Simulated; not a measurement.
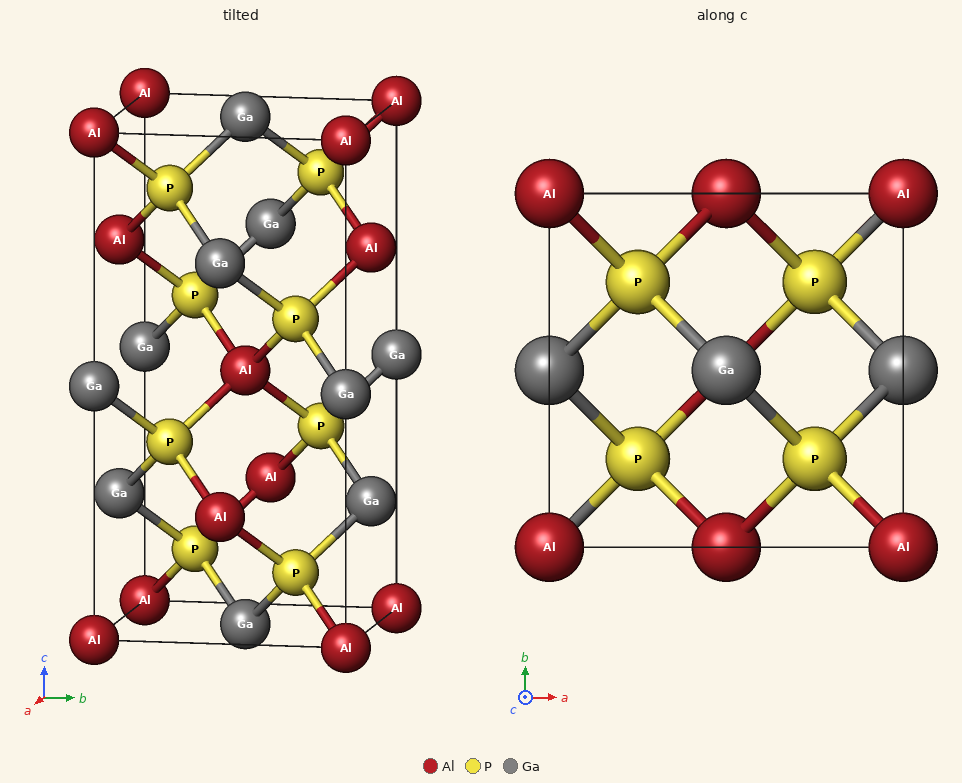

Structure drawing (ball-and-stick), viewed slightly off an axis and along the c axis. The wireframe shows the conventional unit cell.

AlGaP₂, chalcopyrite, space group I-42d (No. 122), a = 5.465 Å, b = 5.465 Å, c = 10.935 Å, α = 90.00°, β = 90.00°, γ = 90.00°. The structure was taken from a structure type filled with these elements by a generator (whether the compound takes this form wasn't checked). Earlier steps of the study, as a rule a relaxation of our own, may have changed the cell and positions, so they can lie some per cent off the listed ones. It was run through an electronic-structure code as a DFT input.

This one geometry was computed with an electronic-structure code (DFT, plane waves, PAW) at five levels of theory: HSE06, PBE0, r2SCAN, PBE with spin-orbit coupling and PBE. It was relaxed beforehand with r2SCAN.

Which level gives the highest pressure at this volume, and what does that say about its equilibrium volume?

Highest: PBE with spin-orbit coupling (1.9 GPa) and PBE (1.9 GPa), which points to the largest equilibrium volume. Lowest, with the smallest volume: HSE06 (0.3 GPa), PBE0 (0.1 GPa) and r2SCAN (0.0 GPa). Levels within 0.5 GPa of each other can't be told apart.

How does the band gap change with the level of theory?

PBE with spin-orbit coupling: a gap of 1.60 eV, direct; PBE: a gap of 1.62 eV, direct; r2SCAN: a gap of 1.91 eV, direct; HSE06: a gap of 2.28 eV, direct; PBE0: a gap of 2.95 eV, direct.

Collect the results in a table.

| level | cutoff (eV) | k-mesh of the run's cell | gap (eV) | pressure (GPa) |
| --- | --- | --- | --- | --- |
| HSE06 | 420 | 4×4×4 | 2.28 | 0.3 |
| PBE0 | 420 | 4×4×4 | 2.95 | 0.1 |
| r2SCAN | 500 | 6×6×6 | 1.91 | 0.0 |
| PBE with spin-orbit coupling | 420 | 6×6×6 | 1.60 | 1.9 |
| PBE | 420 | 6×6×6 | 1.62 | 1.9 |

Gaps are taken on the k-mesh, the band path or extra points of each run.

Time and hardware: 5 timed runs behind this (inputs of 8 atoms) needed 11 s to 2.3 min of wall time each (median 37 s), on 4 threads of Arm Neoverse V1. Among them: PBE band structure, 11 s; r2SCAN single point, 13 s; HSE06 single point, 2.2 min; PBE0 single point, 2.3 min. Launch command: `dft run input.yaml --threads 4 --pin off --max-ram 6451MiB --backend cpu --events-out ev --progress --plain --runs-dir out`. Each time covers all that its run computed. The hosts were shared, so the times are rough. The program was a development build.
